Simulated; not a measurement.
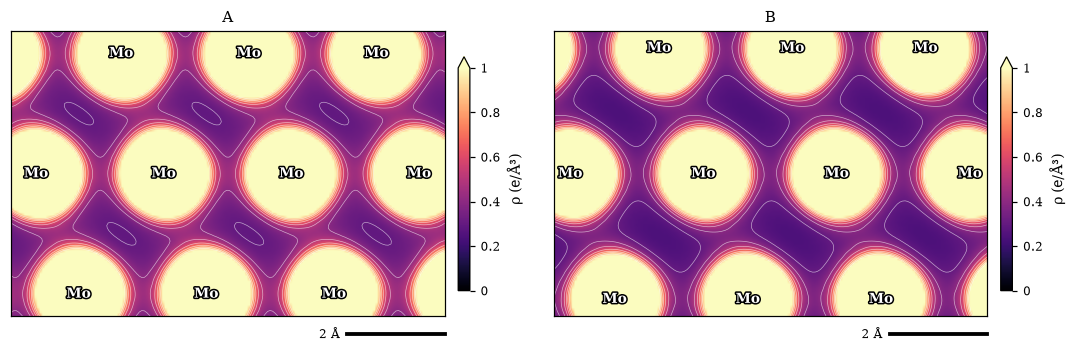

Mo. The valence charge density (pseudo) of two cells that differ in size, on the (001) plane of each (indices in the axes of the calculation cell), at one length scale and on one colour scale: B has 15.8 Å³ an atom and A 13.9.

Space group Im-3m; a structure generated by program, which may or may not match a known phase; computed without spin polarisation.

Method: DFT PBE, scalar-relativistic, plane waves, PAW.

In a PAW calculation such maps are meaningful between the atoms, not at the nuclei.

Question: What changes from the larger cell to the smaller?

Answer: From the larger cell to the smaller, Mo–Mo goes from 2.74 to 2.62 Å, and the density at its midpoint from 0.37 to 0.44 e/Å³; the pressure goes from 0.0 to 43 GPa.

Time and hardware: of two timed runs behind this, the shorter took 9.8 s of wall time and the longer 43 s, on one thread of Intel Xeon at 2.5 GHz (Skylake/Cascade Lake). The hosts were shared, and the program was a development build.
